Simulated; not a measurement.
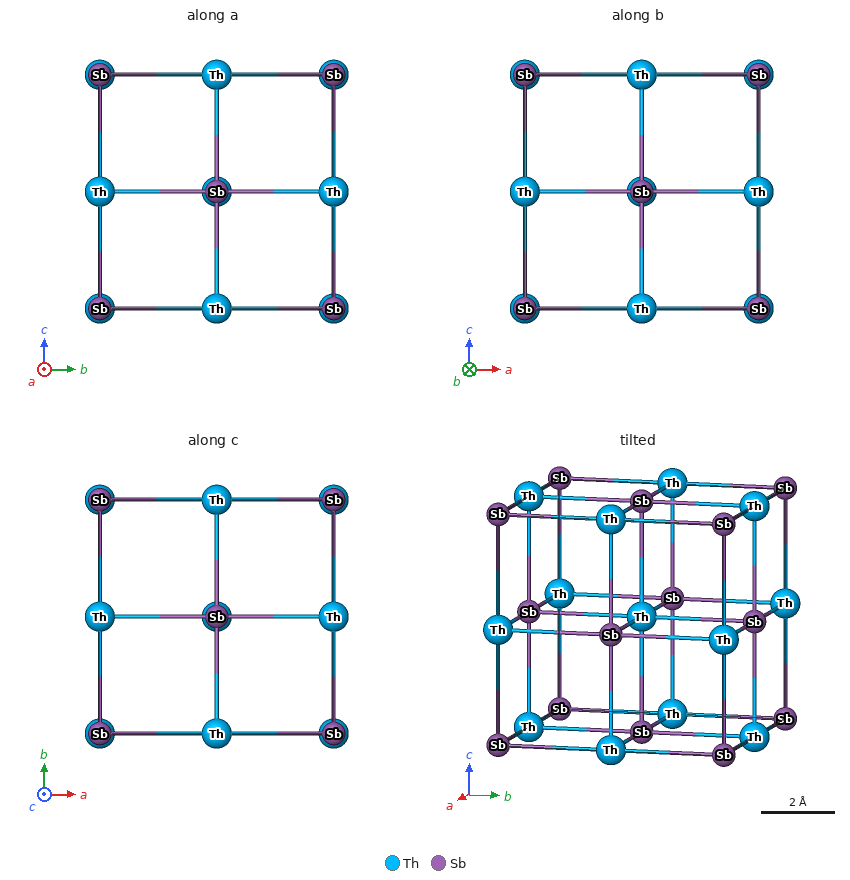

Structure drawing (ball-and-stick), viewed along the a axis, along the b axis, along the c axis and slightly off an axis. The conventional unit cell is drawn as a box.

Lattice parameters: a = 6.450 Å, b = 6.450 Å, c = 6.450 Å, α = 90.00°, β = 90.00°, γ = 90.00°. Put a along x and b in the xy plane.

Give the structure in the form of a POSCAR file.

```
Th Sb
1.0
     6.450    0.000    0.000
     0.000    6.450    0.000
     0.000    0.000    6.450
Th Sb
4 4
Direct
  0.5000 0.0000 0.0000
  0.5000 0.5000 0.5000
  0.0000 0.0000 0.5000
  0.0000 0.5000 0.0000
  0.0000 0.0000 0.0000
  0.0000 0.5000 0.5000
  0.5000 0.0000 0.5000
  0.5000 0.5000 0.0000
```

The initial geometry was a structure type known for this compound. The cell was then strained or its atoms displaced on purpose. An electronic-structure calculation with the program was run on it.

Time and hardware: a run of the PBE single point with spin-orbit coupling behind this (2 atoms in its input) took 9 s on 4 threads of Arm Neoverse V2, with a peak memory of 0.72 GiB. The host was shared with other jobs. The program was a development build.
